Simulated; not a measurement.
TiSi16: nudged elastic band (part 2 of 2)

The same run, continued: TiSi16 (defect cell, 17 atoms in the cell); DFT PBE, scalar-relativistic, plane waves, PAW, PAW set soft_1, no spin polarisation; cutoff 420 eV, 2×2×2 k-mesh, Gaussian smearing of 0.02 eV. One setting was made poor on purpose. It belongs to a series of runs on one base structure; here: band between the two ends.

Geometry of the input (Å; fractional positions):
```
0.0000  5.4300  5.4300
5.4300  0.0000  5.4300
5.4300  5.4300  0.0000
Si 0.0150  -0.0186  -0.0009
Si 0.1376  0.1202  0.1218
Si 0.0042  0.0003  0.4956
Si 0.1380  0.1164  0.6182
Si 0.0147  0.5047  -0.0012
Si 0.1393  0.6184  0.1235
Si 0.0162  0.4993  0.4854
Si 0.1380  0.6278  0.6180
Si 0.5114  0.0002  -0.0116
Si 0.6341  0.1163  0.1222
Si 0.5117  -0.0024  0.4959
Si 0.6336  0.1244  0.6178
Si 0.5012  0.4994  0.0003
Si 0.6338  0.6277  0.1222
Si 0.5117  0.4950  0.4958
Si 0.6339  0.6242  0.6180
Ti -0.1123  0.3702  0.8719
```

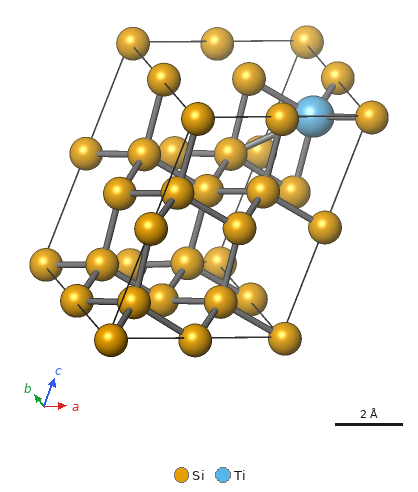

Figure 1. The structure as given in the input (ball-and-stick view of the cell of the calculation, seen at an oblique angle). An atom can appear more than once, as a periodic image.

```
Free energy (F): -12668.504909 eV
Harris-Foulkes:  -12668.504909 eV  (|F-HF|=2.70e-8)
Internal energy: -12668.498444 eV  (E = F + TS)
E sigma→0 (E₀):  -12668.501677 eV
Entropy (-TS):   -0.006465 eV (-0.380 meV/atom)
Fermi energy:    7.558649 eV
--- Per-component energies (eV) ---
  E_band       = -103.003560
  E_kinetic    = 947.554363
  E_local      = -2077.477874  (includes V_loc(G=0)·N_el)
  E_nonlocal   = 428.893523
  E_hartree    = 857.644227
  E_xc         = -1024.065607
  E_vxc        = -915.642602  (∫ρ·V_xc dr)
  E_paw        = -9229.152181  (= ΣΔE_a)
  E_vpaw       = -201.620970  (= ΣTr[D̂ρ^β])
  E_aug_tail   = 0.000531  (compensation charges beyond the density's cutoff)
  E_ewald      = -2571.895425
  E_smearing   = -0.006465  (= −TS)
  E_closure    = 0.000000  (closes the sum)
  Σ components = -12668.504909   (vs F -12668.504909, Δ=0.00e0)
--- Forces (eV/Å), atoms counted from 1 ---
[...]
  atom   1  Si     0.00418620    -0.02423069     0.06692905
  atom   2  Si     0.01193463     0.06991885     0.01903175
  atom   3  Si    -0.00580706    -0.02526635    -0.03203462
  atom   4  Si    -0.06549045     0.01962862     0.01362557
  atom   5  Si    -0.02523880     0.03313067     0.03317236
  atom   6  Si    -0.01941053    -0.01332797    -0.01464517
  atom   7  Si     0.00884782     0.07609286    -0.02235082
  atom   8  Si     0.01677981     0.01076764     0.07656671
  atom   9  Si     0.00581701     0.00782662    -0.00035242
  atom  10  Si    -0.00282210     0.00572649    -0.04952608
  atom  11  Si     0.01230966    -0.00880579    -0.01125085
  atom  12  Si     0.01718878    -0.01588004    -0.01600097
  atom  13  Si    -0.02043804    -0.00999110    -0.00714310
  atom  14  Si     0.04449584     0.00142367     0.00593809
  atom  15  Si     0.00573540     0.00094834     0.00451433
  atom  16  Si     0.00326518    -0.05081939     0.00613830
  atom  17  Ti     0.00864272    -0.07714126    -0.07261207
  max |Σ_I F_I| component: 3.93e-6 eV/Å
--- Band table (eV; the first three rows and the last of 8) ---
  k-point 0: bands = ["-49.2412", "-25.7151", "-25.5862", "-25.5799", "-4.9994", "-2.7906", "-2.6518", "-2.5146", "-2.5042", "-1.1172", "-0.9908", "-0.9844", "-0.8364", "-0.5768", "-0.5687", "-0.0812", "-0.0410", "-0.0115", "-0.0040", "3.8120", "4.0381", "4.0434", "4.0820", "4.0840", "4.3825", "5.0062", "5.0301", "5.5344", "5.6298", "5.6382", "5.9841", "5.9879", "6.1240", "6.3045", "6.3072", "6.7687", "7.3013", "7.3236", "7.3763", "7.3863", "7.4260", "7.5056", "7.7109", "7.7142", "7.9819", "8.3740", "8.8535", "8.8659", "9.1680", "9.5766", "9.5797", "9.6108", "9.9443", "9.9494", "10.0758"]
  k-point 1: bands = ["-49.2412", "-25.7151", "-25.5862", "-25.5799", "-4.2024", "-4.1661", "-2.4555", "-2.3405", "-2.3146", "-2.2226", "-2.0691", "-2.0641", "0.2343", "0.4022", "0.5728", "0.6200", "0.7049", "0.7877", "2.8072", "2.9981", "3.2410", "3.2726", "3.3770", "3.4234", "3.4376", "3.5850", "4.4714", "4.4914", "4.6689", "4.6983", "4.7940", "4.9990", "5.8212", "6.1035", "6.1222", "6.4920", "6.7782", "7.5820", "7.9235", "8.1866", "8.2048", "8.3856", "8.4343", "8.5519", "8.8239", "8.8824", "8.9565", "9.5665", "10.2118", "10.5681", "10.7163", "10.8361", "11.2455", "11.3234", "11.5011"]
  k-point 2: bands = ["-49.2412", "-25.7151", "-25.5862", "-25.5799", "-4.2015", "-4.1671", "-2.4563", "-2.3390", "-2.3139", "-2.2229", "-2.0697", "-2.0649", "0.2356", "0.4047", "0.5733", "0.6179", "0.7042", "0.7867", "2.8049", "2.9990", "3.2411", "3.2742", "3.3765", "3.4233", "3.4381", "3.5846", "4.4731", "4.4904", "4.6682", "4.6981", "4.7949", "4.9993", "5.8224", "6.1020", "6.1211", "6.4905", "6.7763", "7.5789", "7.9245", "8.1878", "8.2046", "8.3879", "8.4337", "8.5524", "8.8278", "8.8824", "8.9556", "9.5680", "10.2145", "10.5677", "10.7113", "10.8378", "11.2446", "11.3228", "11.5035"]
  k-point 7: bands = ["-49.2412", "-25.7151", "-25.5862", "-25.5799", "-4.1977", "-4.1708", "-2.4611", "-2.3299", "-2.3062", "-2.2294", "-2.0734", "-2.0708", "0.2415", "0.4209", "0.5840", "0.6108", "0.7009", "0.7749", "2.7913", "3.0019", "3.2431", "3.2816", "3.3672", "3.4172", "3.4452", "3.5818", "4.4838", "4.4847", "4.6658", "4.6932", "4.7991", "5.0039", "5.8295", "6.0957", "6.1156", "6.4800", "6.7659", "7.5618", "7.9312", "8.1929", "8.2035", "8.4008", "8.4361", "8.5577", "8.8499", "8.8856", "8.9540", "9.5782", "10.2331", "10.5630", "10.6817", "10.8528", "11.2352", "11.3159", "11.5127"]
this run last wrote the band of iteration 10 to [file]
--- NEB band (5 images, 10 band iterations, 274 SCF iterations) ---
  forward barrier  = 1.711835 eV
  backward barrier = 1.711781 eV
  lagrangian_above_aufbau_ev (what the smearing adds, to first order; not taken off the barriers): saddle image -0.005209 eV, end points -0.002937 and -0.002884 eV
  climbing image's point = of an order that was not read
  energies are F+E_penalty+E_count in eV, relative to image 0
  image     s (Å)  Δ vs image 0  max|band force component| (eV/Å)
      0    0.0000      0.000000                                 —
  *   1    1.3609      1.711835                          9.795e-2
      2    2.7334      0.000731                          1.327e-1
      3    4.1052      1.709355                          3.022e-2
      4    5.4765      0.000054                                 —
  climbing-image geometry (image 1):
  cell:  # Å, volume = 320.2060 Å³
    - [0.0, 5.43, 5.43]
    - [5.43, 0.0, 5.43]
    - [5.43, 5.43, 0.0]
  atoms:
    - { symbol: Si, position: [0.009567073747162308, -0.03157209405130813, 0.01278615968766514] }
    - { symbol: Si, position: [0.12179555921815129, 0.11234924691857746, 0.15477814888538166] }
    - { symbol: Si, position: [-0.045066399533577405, 0.016526200150247007, 0.5150958382564103] }
    - { symbol: Si, position: [0.11787468129779735, 0.11573342712487292, 0.6138932901782086] }
    - { symbol: Si, position: [0.013391138198045494, 0.5116063692242973, 0.010826483994697211] }
    - { symbol: Si, position: [0.18035801300091478, 0.6088607039671198, 0.10770424746423085] }
    - { symbol: Si, position: [0.009062326957897104, 0.5143634138120912, 0.46715770888521035] }
    - { symbol: Si, position: [0.12130551437985326, 0.65600365341075, 0.6115240812505095] }
    - { symbol: Si, position: [0.4929958379853744, -0.0006137594479662944, 0.011363807902736] }
    - { symbol: Si, position: [0.6394496822686577, 0.11297381040778331, 0.1251396800741894] }
    - { symbol: Si, position: [0.49009056728271366, -0.00010551879414433252, 0.49861609358122405] }
    - { symbol: Si, position: [0.5792326084573012, 0.141337078697636, 0.6400760217764527] }
    - { symbol: Si, position: [0.5562707963492912, 0.48365179862109975, -0.017290717202658956] }
    - { symbol: Si, position: [0.6427430503294438, 0.6259680773513496, 0.12507943197668303] }
    - { symbol: Si, position: [0.49255003028594924, 0.5127115050435737, 0.49839975293209804] }
    - { symbol: Si, position: [0.6390674699880516, 0.6263133635621321, 0.6120628514857219] }
    - { symbol: Ti, position: [0.06466063478697306, 0.31367113650188916, 0.8124638238712405] }
```

## The last band as extended XYZ (Å, eV, eV/Å)
```
17
Lattice="0.0000 5.4300 5.4300 5.4300 0.0000 5.4300 5.4300 5.4300 0.0000" Properties=species:S:1:pos:R:3:forces:R:3 image=0 energy=-12670.21674
Si   -0.1060    0.0763   -0.0196   -0.0001  -0.0031  -0.0011
Si    1.3143    1.4088    1.4002    0.0009   0.0000   0.0011
Si    2.6924    2.7137    0.0242    0.0001  -0.0002  -0.0006
Si    3.9885    4.1062    1.3812   -0.0002   0.0003  -0.0018
Si    2.7343    0.0736    2.8206    0.0000  -0.0020  -0.0008
Si    4.0283    1.4269    4.1142    0.0011   0.0026   0.0011
Si    5.3470    2.7238    2.7996   -0.0003   0.0001  -0.0020
Si    6.7644    4.1048    4.1581    0.0027   0.0013   0.0007
Si   -0.0616    2.7140    2.7783   -0.0012  -0.0011   0.0010
Si    1.2953    4.1064    4.0746   -0.0011   0.0002   0.0000
Si    2.6799    5.4713    2.7657    0.0006   0.0017   0.0019
Si    4.0304    6.7954    4.1162    0.0009  -0.0002  -0.0008
Si    2.7134    2.7235    5.4331    0.0001   0.0010  -0.0016
Si    4.0720    4.1050    6.8502   -0.0004   0.0011   0.0017
Si    5.3806    5.4708    5.4664   -0.0018   0.0013  -0.0010
Si    6.7449    6.7975    6.8310    0.0001  -0.0031   0.0005
Ti    6.7444    4.1241    1.4002   -0.0015   0.0001   0.0018
17
Lattice="0.0000 5.4300 5.4300 5.4300 0.0000 5.4300 5.4300 5.4300 0.0000" Properties=species:S:1:pos:R:3:forces:R:3 image=1 energy=-12668.50491
Si   -0.1020    0.1214   -0.1195    0.0042  -0.0242   0.0669
Si    1.4505    1.5018    1.2714    0.0119   0.0699   0.0190
Si    2.8867    2.5523   -0.1550   -0.0058  -0.0253  -0.0320
Si    3.9619    3.9735    1.2685   -0.0655   0.0196   0.0136
Si    2.8368    0.1315    2.8507   -0.0252   0.0331   0.0332
Si    3.8909    1.5642    4.2855   -0.0194  -0.0133  -0.0146
Si    5.3297    2.5859    2.8422    0.0088   0.0761  -0.0224
Si    6.8827    3.9793    4.2208    0.0168   0.0108   0.0766
Si    0.0584    2.7387    2.6736    0.0058   0.0078  -0.0004
Si    1.2930    4.1517    4.0857   -0.0028   0.0057  -0.0495
Si    2.7069    5.3687    2.6606    0.0123  -0.0088  -0.0113
Si    4.2431    6.6208    3.9127    0.0172  -0.0159  -0.0160
Si    2.5323    2.9267    5.6468   -0.0204  -0.0100  -0.0071
Si    4.0782    4.1693    6.8891    0.0445   0.0014   0.0059
Si    5.4903    5.3809    5.4586    0.0057   0.0009   0.0045
Si    6.7244    6.7936    6.8710    0.0033  -0.0508   0.0061
Ti    6.1149    4.7628    2.0543    0.0086  -0.0771  -0.0726
17
Lattice="0.0000 5.4300 5.4300 5.4300 0.0000 5.4300 5.4300 5.4300 0.0000" Properties=species:S:1:pos:R:3:forces:R:3 image=2 energy=-12670.21601
Si    0.0403    0.0362   -0.0606    0.0208  -0.0255   0.0303
Si    1.3977    1.4489    1.2683    0.0599   0.0421  -0.0468
Si    2.8239    2.7155    0.0065   -0.1237   0.0000   0.0001
Si    4.1267    4.0264    1.3119    0.1288   0.0592   0.0655
Si    2.7267   -0.0075    2.7166    0.0415   0.0085   0.0006
Si    4.0575    1.3670    4.0849   -0.0226  -0.0280  -0.0320
Si    5.4698    2.6519    2.7528    0.0147   0.0287  -0.0256
Si    6.8253    3.9763    4.1709    0.0579  -0.0405   0.0358
Si    0.0360    2.7771    2.6780    0.0235  -0.0255   0.0306
Si    1.4101    4.0764    4.0665   -0.0156   0.0096  -0.0062
Si    2.7708    5.4318    2.7174   -0.1204  -0.0026   0.0045
Si    4.1239    6.8389    4.1243    0.1357  -0.0752  -0.0689
Si    2.7187    2.7092    5.4250   -0.0729   0.0027   0.0031
Si    4.0522    4.0519    6.7698   -0.0162   0.0413   0.0374
Si    5.4655    5.3914    5.4946    0.0175   0.0309  -0.0242
Si    6.8405    6.7806    6.7923   -0.0202  -0.0050   0.0082
Ti    5.5093    5.4316    2.7206   -0.1086  -0.0204  -0.0124
17
Lattice="0.0000 5.4300 5.4300 5.4300 0.0000 5.4300 5.4300 5.4300 0.0000" Properties=species:S:1:pos:R:3:forces:R:3 image=3 energy=-12668.50739
Si    0.0654    0.0466   -0.0346    0.0013  -0.0080  -0.0054
Si    1.4505    1.4492    1.2064    0.0003  -0.0230  -0.0077
Si    2.8876    2.8866    0.1719   -0.0035   0.0176   0.0152
Si    4.2612    4.2437    1.5260    0.0007  -0.0069  -0.0057
Si    2.8269   -0.1382    2.5742   -0.0166  -0.0323  -0.0295
Si    4.0790    1.2519    3.9632    0.0214  -0.0023   0.0016
Si    5.4961    2.6844    2.7599    0.0023  -0.0063  -0.0092
Si    6.8816    3.9228    4.1643    0.0039  -0.0161  -0.0181
Si   -0.1034    2.8372    2.5907   -0.0091  -0.0112   0.0058
Si    1.3008    4.0647    3.9833   -0.0126   0.0106  -0.0050
Si    2.7210    5.4915    2.7755   -0.0142   0.0097   0.0067
Si    3.9571    6.8893    4.1785    0.0045  -0.0113  -0.0175
Si    2.5309    2.4931    5.2067   -0.0042   0.0258   0.0281
Si    3.8862    3.8574    6.5752   -0.0044  -0.0042  -0.0052
Si    5.3258    5.3038    5.5556   -0.0008   0.0068  -0.0202
Si    6.7301    6.7000    6.7786   -0.0089  -0.0057   0.0129
Ti    6.1143    6.1007    3.3872    0.0400   0.0570   0.0530
17
Lattice="0.0000 5.4300 5.4300 5.4300 0.0000 5.4300 5.4300 5.4300 0.0000" Properties=species:S:1:pos:R:3:forces:R:3 image=4 energy=-12670.21669
Si   -0.0566   -0.0575   -0.0064   -0.0003   0.0005   0.0021
Si    1.3170    1.3230    1.2989    0.0020  -0.0037   0.0001
Si    2.6978    2.6969   -0.0051   -0.0015  -0.0005   0.0006
Si    4.0358    4.0349    1.3429    0.0005   0.0012  -0.0004
Si    2.7367   -0.0974    2.6377   -0.0011  -0.0021  -0.0016
Si    4.0771    1.3019    4.0345   -0.0003  -0.0030  -0.0026
Si    5.3852    2.6849    2.6679   -0.0008   0.0017   0.0017
Si    6.7682    3.9922    4.0356    0.0023   0.0018  -0.0048
Si   -0.1033    2.7420    2.6284   -0.0030   0.0027   0.0049
Si    1.2991    4.0756    4.0299   -0.0001   0.0005  -0.0027
Si    2.6843    5.3855    2.6660   -0.0007   0.0016   0.0005
Si    3.9933    6.7708    4.0310   -0.0001  -0.0003  -0.0050
Si    2.7185    2.7175    5.4139   -0.0041   0.0031   0.0036
Si    4.0279    4.0410    6.7114    0.0048  -0.0023  -0.0018
Si    5.3516    5.3509    5.4145   -0.0019   0.0026   0.0009
Si    6.7485    6.7507    6.7704    0.0051  -0.0027   0.0018
Ti    6.7465    6.7526    4.0139   -0.0008  -0.0010   0.0028
```

## Summary

- outcome: converged
- highest image above the start: 1.712 eV
- highest image above the end: 1.712 eV
- electrons treated: 76
- wall time: 4.1 min
- peak memory: 0.75 GiB

## Notes

A deliberately poor setting: loose force. The k-point mesh may be coarse for a cell of this size, so the results may not be converged. Whether the highest image is a saddle point, and of what order, was not checked.

Hardware used: one thread of Arm Neoverse V2. The host was shared with other jobs. The program was a development build.
